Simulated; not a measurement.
```xyz
10
Lattice="4.0324 0.0000 0.0000 0.0000 4.0324 0.0000 0.0000 0.0000 11.1273" Properties=species:S:1:pos:R:3 pbc="T T T"
Yb    0.0000    0.0000    0.0000
Yb    2.0162    2.0162    5.5636
Mn    0.0000    2.0162    2.7818
Mn    2.0162    0.0000    8.3455
Mn    2.0162    0.0000    2.7818
Mn    0.0000    2.0162    8.3455
Ge    0.0000    0.0000    4.1757
Ge    2.0162    2.0162    9.7394
Ge    0.0000    0.0000    6.9516
Ge    2.0162    2.0162    1.3879
```

Space group I4/mmm; started from the ThCr2Si2 prototype; changed on purpose from its base cell (volume × 1.040); computed pressure about −3 GPa in this cell; Hubbard U of 6 eV on Yb f only; spin-polarised.

Method: DFT PBE+U, scalar-relativistic, plane waves, PAW.

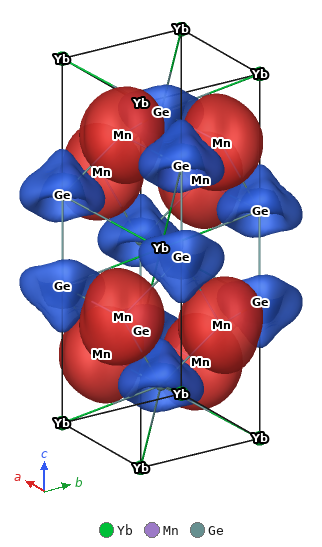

YbMn2Ge2. Isosurfaces of the magnetisation density (up minus down) at +0.02 (red) and −0.02 e/Å³ (blue), seen at an oblique angle. Sticks mark near contacts.

In a PAW calculation such maps are meaningful between the atoms, not at the nuclei.

### Which atoms carry the moments, and with what signs?

The largest spin moments sit on Mn: +2.3 μB (×4) in one cell of 10 atoms, with smaller moments on other sites: Ge (up to −0.09 μB): parallel moments (a ferromagnetic arrangement) in this solution. The cell of the calculation (5 atoms) carries 4.4 μB of net spin moment.

Cost: the PBE+U fixed-volume relaxation behind this (5 atoms in its input) took 60 s (wall time) on 4 threads of Arm Neoverse V2, with a peak memory of 1 GiB. Command: `dft run input.yaml --threads 4 --pin off --max-ram 7168MiB --backend cpu --events-out ev --progress --plain --runs-dir out`. The host was shared, and the program was a development build.
